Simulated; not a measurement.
## Electronic structure of EuSi2 (slab) in real space

The calculation's input:

```
crystal:
  lattice:
    - [4.2530273022, 0.0, 0.0]
    - [0.0, 4.2530273022, 0.0]
    - [0.0, 0.0, 27.5801539326]
  atoms:
    - { symbol: Si, position: [0.0, 0.5, 0.2701473522] }
    - { symbol: Eu, position: [0.5, 0.0, 0.3072343267], spin: 7.31 }
    - { symbol: Si, position: [0.0, 0.5, 0.3530576157] }
    - { symbol: Si, position: [0.0, 0.0, 0.3948418414] }
    - { symbol: Eu, position: [0.5, 0.5, 0.4380963752], spin: 7.31 }
    - { symbol: Si, position: [0.0, 0.0, 0.4794904898] }
    - { symbol: Si, position: [0.5, 0.0, 0.5205094566] }
    - { symbol: Eu, position: [0.0, 0.5, 0.5619036017], spin: 7.31 }
    - { symbol: Si, position: [0.5, 0.0, 0.6051581565] }
    - { symbol: Si, position: [0.5, 0.5, 0.6469423986] }
    - { symbol: Eu, position: [0.0, 0.0, 0.6927657252], spin: 7.31 }
    - { symbol: Si, position: [0.5, 0.5, 0.7298526603] }
basis:
  ecutwfc: 420
kpoints:
  mp_grid: { grid: [8, 8, 1] }
  band_path:
    path: [[0.5, 0, 0], [0, 0, 0], [0.5, 0.5, 0], [0.5, 0, 0]]
    npoints: 12
hamiltonian:
  xc: pbe
scf:
  occupations: { method: gaussian, width: 0.1 }
  lower_state_search: "off"
  n_extra_bands: 50
output:
  forces: true
  eigenvalues: true
  hubbard: { sites: [{ species: Eu, l: f }] }
  populations: true
  fatbands: true
  write_density: true
  write_potential: true
  elf: true
  volumetric_format: npy
magnetization:
  spin_polarized: true
efield:
  axis: 3
  dipole_correction: true
  ramp_width: 0.04
checkpoint:
  read: start.run
  write: ck
  compress: false
  write_wavefunctions: false
  write_every: 100000
```

Command:

```sh
dft run input.yaml --threads 4 --pin off --max-ram 10240MiB --backend cpu --events-out ev --progress --plain --runs-dir out
```

No Hubbard U on the f states and no spin–orbit coupling; spin-polarised.

Method: DFT PBE, scalar-relativistic, plane waves, PAW.

In a PAW calculation such maps are meaningful between the atoms, not at the nuclei.

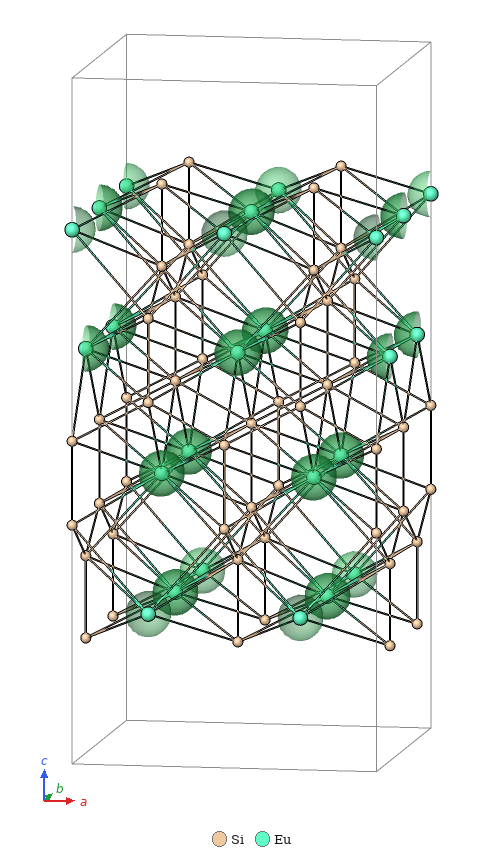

Figure 1. Isosurfaces of the spin density at +1.5 (green) and −1.5 e/Å³ (red), seen slightly off an axis. Sticks mark near contacts.

### Describe the spin distribution.

The spin density sits on Eu: +6.6 μB (×4) in one cell of 12 atoms: parallel moments (a ferromagnetic arrangement) in this solution. The cell of the calculation (12 atoms) carries 27.3 μB of net spin moment. Only one sign reaches the isovalue.

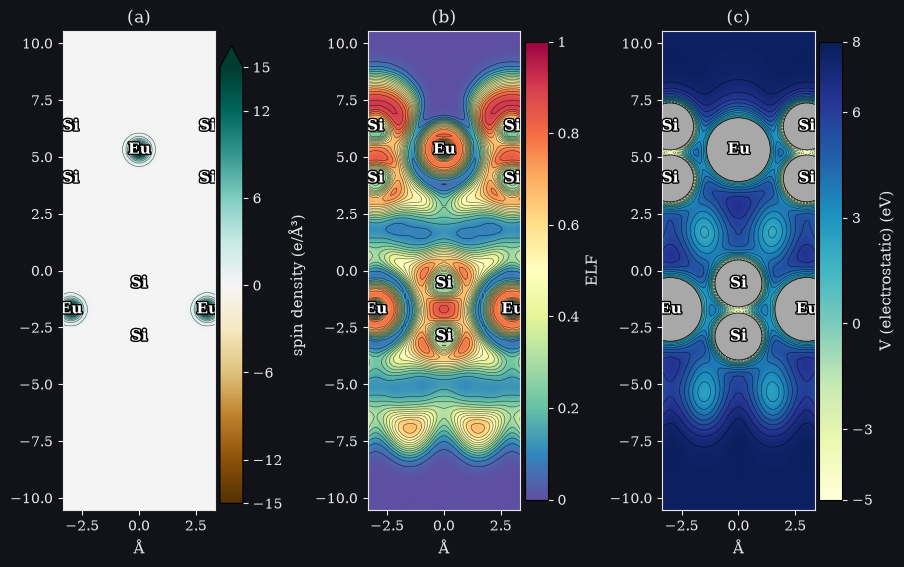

Figure 2. (a) magnetisation density (up minus down); (b) ELF; (c) electrostatic potential (local pseudopotential plus Hartree) felt by an electron on the (110) plane of the calculation cell, a cut from vacuum to vacuum. Grey discs cover the atomic cores in the potential map.

### What does the map show?

Atoms in the plane: Si and Eu.
Si–Si (2.29 Å): the ELF peaks at about 0.85 between the atoms.
Si–Si (2.33 Å): the ELF peaks at about 0.85 between the atoms.
Eu–Si (3.18 Å): the ELF peaks at about 0.75 in the valence shell of Si, 1.0 Å from its nucleus, and drops to about 0.15 between the two atoms.


The features right at Eu lie inside the PAW spheres, where the map follows smoothed inner orbitals and isn't to be read closely.

Outside the cores the potential energy rises away from the atoms and is highest in the vacuum; its zero is arbitrary.

### Does the calculation give a band gap?

It has no gap at the Fermi level in this calculation.

The run behind this (12 atoms in its input, 3 SCF iterations) took 5.3 min of wall time on 4 threads of Arm Neoverse V1, with a peak memory of 3.3 GiB. The host was shared with other jobs. The program was a development build.
